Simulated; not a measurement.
# HgO: what the fields show

```yaml
crystal:
  lattice:
    - [4.92140, 0.00000, 0.00000]
    - [0.00000, 4.92140, 0.00000]
    - [0.00000, 0.00000, 4.92140]
  atoms:
    - { symbol: Hg, position: [0.00000, 0.00000, 0.00000] }
    - { symbol: Hg, position: [0.50000, 0.50000, 0.00000] }
    - { symbol: Hg, position: [0.50000, 0.00000, 0.50000] }
    - { symbol: Hg, position: [0.00000, 0.50000, 0.50000] }
    - { symbol: O, position: [0.50000, 0.00000, 0.00000] }
    - { symbol: O, position: [0.00000, 0.50000, 0.00000] }
    - { symbol: O, position: [0.00000, 0.00000, 0.50000] }
    - { symbol: O, position: [0.50000, 0.50000, 0.50000] }
```

Space group Fm-3m; started from the rocksalt prototype, which need not be the ambient phase.

Theory: DFT, PBE, plane waves, PAW.

The density is the valence pseudo-density of a PAW calculation; it isn't the true density close to the nuclei.

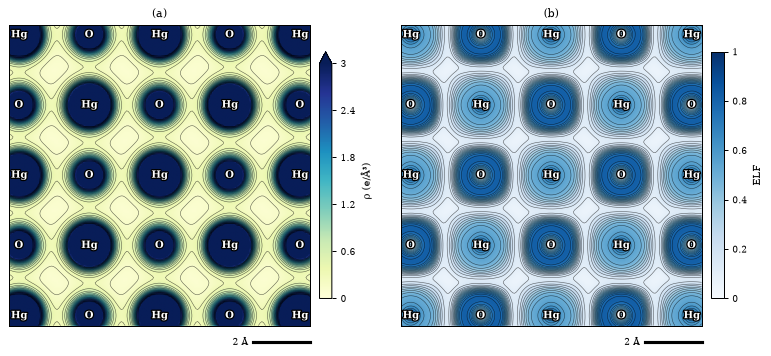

Figure 1. (a) valence charge density (pseudo); (b) ELF on the (010) plane of the conventional cell.

Q: Describe what can be read from this map.

A:
- Atoms in the plane: Hg and O.
- Hg–O (2.46 Å): ρ at the midpoint is about 0.35 e/Å³; the ELF is about 0.15 at the midpoint; no shared electron pair shows on this line.
- Between the atoms the lowest density in this plane is 0.09 e/Å³.
- The features right at Hg lie inside the PAW spheres, where the map follows smoothed inner orbitals and isn't to be read closely.

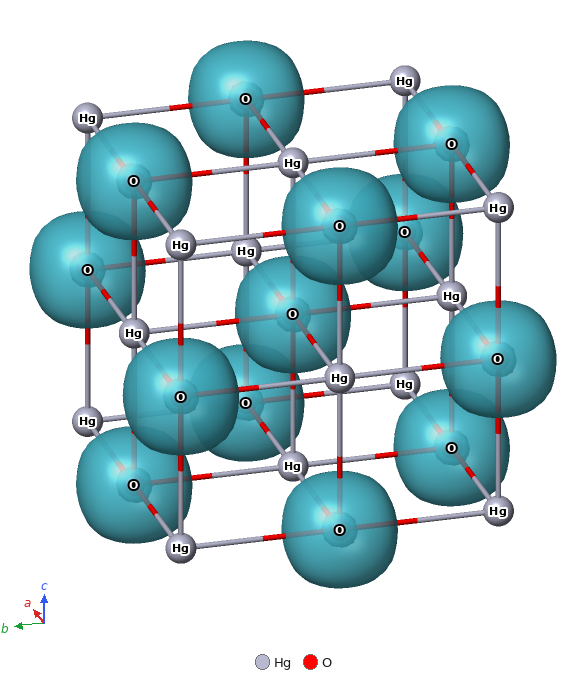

Figure 2. Isosurface of the electron localisation function at 0.6 (cyan), seen at an oblique angle. Core shells and regions of very low density are left out. Sticks mark near contacts.

Q: Where are the electrons localised?

A: The ELF exceeds this value in four regions wrapped around O (the valence shell of each), counted in one cell of 8 atoms. Regions shared between cells count once.

Cost: the PBE relaxation behind this (2 atoms in its input) took 9.4 s (wall time) on 2 threads (processor not recorded). The command was `dft run input.yaml --threads 2 --pin off --max-ram 2211MiB --backend cpu --events-out ev --progress --plain --runs-dir out`. The program was a development build.
